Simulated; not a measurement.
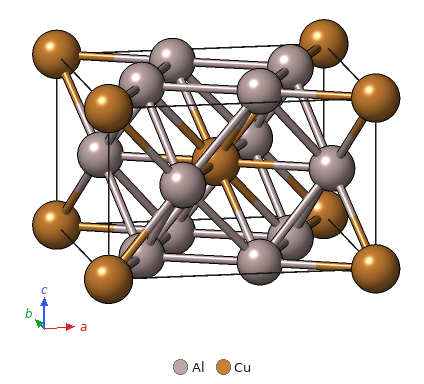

The figure gives a ball-and-stick picture of the atoms, viewed slightly off an axis. Thin lines show the conventional unit cell, with boundary atoms drawn in all their periodic places. Cell: a = 6.22 Å, b = 6.22 Å, c = 3.99 Å, α = 90.00°, β = 90.00°, γ = 90.00°.

Starting structure: a structure type filled with these elements by a generator (whether the compound takes this form wasn't checked). Earlier steps of the study may have refined or changed the cell and positions. The program was used for an electronic-structure calculation on it.

Q: Caption:

A: The material is Al₄Cu. The lattice is body-centred tetragonal and the space group I4/m (No. 87). In the cell are 8 Al, 2 Cu, which makes 2 formula units. Around each Al lie nine Al and three Cu in a cuboctahedral arrangement (about 2.7 to 2.8 Å to Al, 2.8 Å to Cu). Each Cu has twelve Al in a cuboctahedral arrangement at about 2.8 Å. The bonds build a three-dimensional framework.

Computational set-up: unnamed code, DFT LDA, scalar-relativistic, plane waves, PAW, 420 eV cutoff, k-points about 0.16 Å⁻¹ apart, Gaussian smearing of 0.1 eV, no spin polarisation.

Q: How large a gap does the method give, if there is one?

A: No gap: in this calculation bands cross the Fermi level.

Q: How charged are the atoms, by the Bader scheme?

A: Al +0.21 e; Cu -0.83 e.

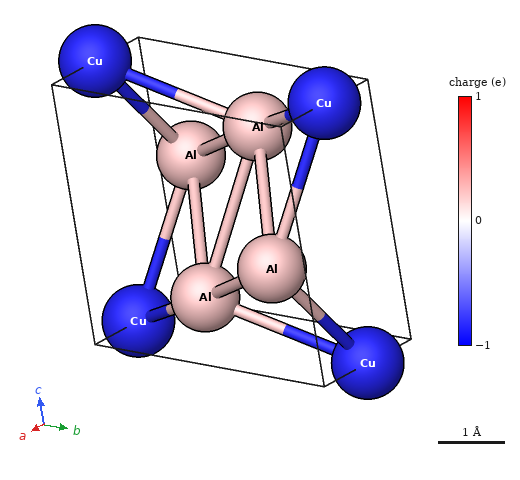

The atoms coloured by those charges. The run's cell of 5 atoms is drawn in a reduced setting, so axes and origin can differ from the first picture.

Q: Do the forces and the stress vanish for this geometry?

A: No. The largest force is 0.06 eV/Å, on Al. The pressure is -4.9 GPa, so the cell would contract.

The LDA single point behind this (5 atoms in its input) needed 2.1 min of wall time on one thread of Intel Xeon at 2.7 GHz, with a peak memory of 0.85 GiB. The command was `dft run input.yaml --threads 1 --pin off --max-ram 2560MiB --backend cpu --events-out ev --progress --plain --runs-dir out`. The host was shared, and the program was a development build.
